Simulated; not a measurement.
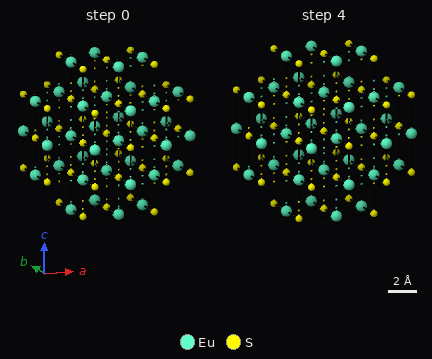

The structure of crystalline EuS (a generated structure, set up in Fm-3m) before (left) and after (right) a relaxation, at one scale.

The picture is a ball-and-stick view of the conventional cell (4 times the calculation's cell), seen from a free direction. Lengths and directions refer to the drawn axes.

Case: cell and atoms relaxed from a first guess.

Computed with DFT, PBE, PAW with the program's default frozen-core files, scalar-relativistic. Set-up: plane-wave cutoff 420 eV; k-point mesh 10 × 10 × 10; occupations fermi dirac; smearing width 0.08 eV; collinear spin; cell and atoms relaxed; force threshold 0.005 eV/Å; at most 80 steps.

**Describe what moved and what it gained.**

The energy falls by 0.199 eV per cell of the calculation in 3 accepted moves (4 points after the start). All forces vanish by symmetry, so only the cell relaxes. Pressure: 10.56 GPa at the start and 0.00 GPa at the end. At 1 point the geometry stayed and the basis and grid were re-selected for the new cell (energy shift of 2.0 meV per cell of the calculation at most each time). The atoms keep their places relative to the cell (all moves are under 0.005 Å). The drawn cell changes as follows: a = b = c 5.567 → 5.848 Å (+5.1 %); the volume changes by +16.0 %. Some distances before and after: Eu–S 2.783 → 2.924 Å. The space group stays Fm-3m (No. 225).

The run behind this (2 atoms in its input) took 21 s (wall time) on one thread of Arm Neoverse V2. Command: `dft run input.yaml --threads 1 --pin off --max-ram 3072MiB --backend cpu --events-out ev --progress --plain --runs-dir out`. The host was shared with other jobs. The program was a development build.
